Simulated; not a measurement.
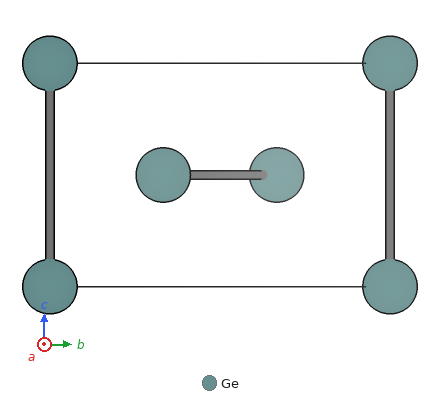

Ge (P6/mmm, No. 191): the geometry given to an electronic-structure calculation, possibly off equilibrium; the starting structure was generated, so it need not be a known form of this composition.

```
Ge
1.0
     4.94692    0.00000    0.00000
    -2.47346    4.28416    0.00000
     0.00000    0.00000    2.81217
Ge
3
Direct
  0.00000 0.00000 0.00000
  0.33333 0.66667 0.50000
  0.66667 0.33333 0.50000
```

Q: What will a map of the projected electrostatic potential along [100] show? Computed as the sum of neutral-atom potentials (tabulated electron scattering factors, B = 0.5 Å²) projected along the beam and smoothed by 0.25 Å; brighter is more positive. The display is stretched by a gamma of 0.7; percentages refer to the linear signal.

A: The columns repeat on a rectangular net of 2.81 × 4.28 Å (plane group p2mm). All columns are alike (Ge). The shortest distance between visible columns is 1.43 Å in projection. Along the beam the structure repeats every 4.95 Å (by the cell; the image doesn't show it).

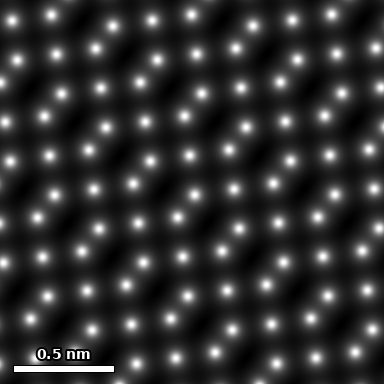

The simulated image.

Run time: the calculation behind this (3 atoms in its input) took 6 s (wall time) on 2 threads (processor not recorded). The program was a development build.
